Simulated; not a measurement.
System: SnSe₂.

Computed with an electronic-structure code: relaxed lattice of one prototype by several density functionals, zero stress, symmetry kept, spin-unpolarised plane waves.

prototype anatase; atoms in cell 6; periodic directions 3.

Predict the volume per atom by functional. The cases: PBE; PBEsol; r2SCAN.

PBEsol gives 28.007 Å³, r2SCAN 29.103 Å³ and PBE 30.411 Å³. The lattice constant a, in Å, is 5.694 for PBE, 5.612 for PBEsol and 5.629 for r2SCAN. The lattice constant c, in Å, is 11.256 for PBE, 10.670 for PBEsol and 11.023 for r2SCAN.

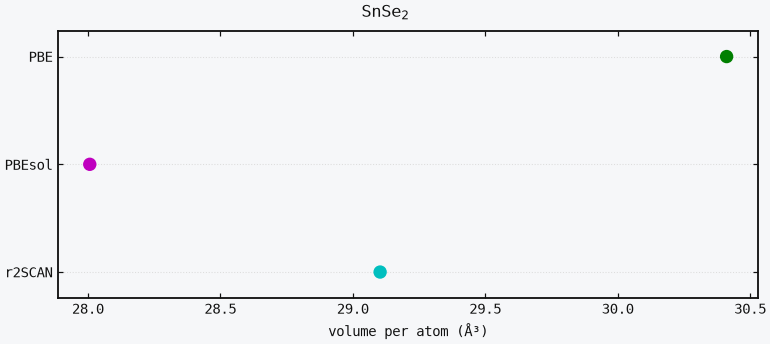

Time and hardware: 3 timed runs behind this (inputs of 6 atoms) needed 37 to 60 s of wall time each, on 2 threads of AMD EPYC 7R13 (Zen 3). The hosts were shared, so the times are rough. The program was a development build.
